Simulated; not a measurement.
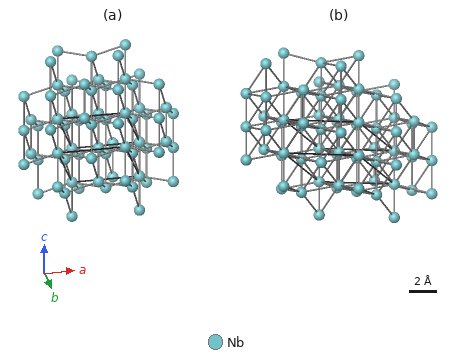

The structure of crystalline Nb (a generated structure, set up in I4_1/amd) before (left) and after (right) a relaxation, at one scale.

A ball-and-stick model of the conventional cell (2 times the calculation's cell), repeated 1 × 1 × 2 with one cell outlined, seen from a free direction. Lengths and directions refer to the drawn axes.

Phase: beta-Sn type.

Level of theory: DFT, PBE, plane waves (420 eV) with PAW, scalar-relativistic. Settings: plane-wave cutoff 420 eV; k-point mesh 13 × 13 × 9; occupations fermi dirac; smearing width 0.1 eV; no spin polarisation; cell and atoms relaxed; force threshold 0.01 eV/Å; at most 60 steps.

Question: Summarise the run.

Answer: The energy falls by 456 meV per atom in 13 accepted moves (16 points after the start). The largest force component goes from 0.002 to 0.00047 eV/Å. Pressure: 2.54 GPa at the start and 0.00 GPa at the end. The line search rejected the trial step at point 1 of the run, counted from 0. At 2 points the geometry stayed and the basis and grid were re-selected for the new cell (energy shift of 25.7 meV per atom at most each time). The atoms keep their places relative to the cell (all moves are under 0.005 Å). The volume changes by −2.1 %, with a = b 5.171 → 5.635 Å (+9.0 %), c 2.823 → 2.762 Å (−2.2 %), γ 90.0° → 57.4°. Some distances before and after: Nb–Nb 3.920 → 3.040 Å, Nb–Nb 2.680 → 2.901 Å, Nb–Nb 2.823 → 2.762 Å. New near contacts form: Nb–Nb (3.92 → 3.04 Å). Bond angles that change, for instance: Nb–Nb–Nb 94.0° → 63.2°, Nb–Nb–Nb 94.0° → 124.3°, Nb–Nb–Nb 149.5° → 152.5°. The space group (tolerance 0.01 Å) goes from I4_1/amd (No. 141) to Fddd (No. 70). The run took 5 min on 1 thread of Intel(R) Xeon(R) Platinum 8259CL CPU @ 2.50GHz (Skylake/Cascade Lake) (shared host), peak memory 0.71 GiB.
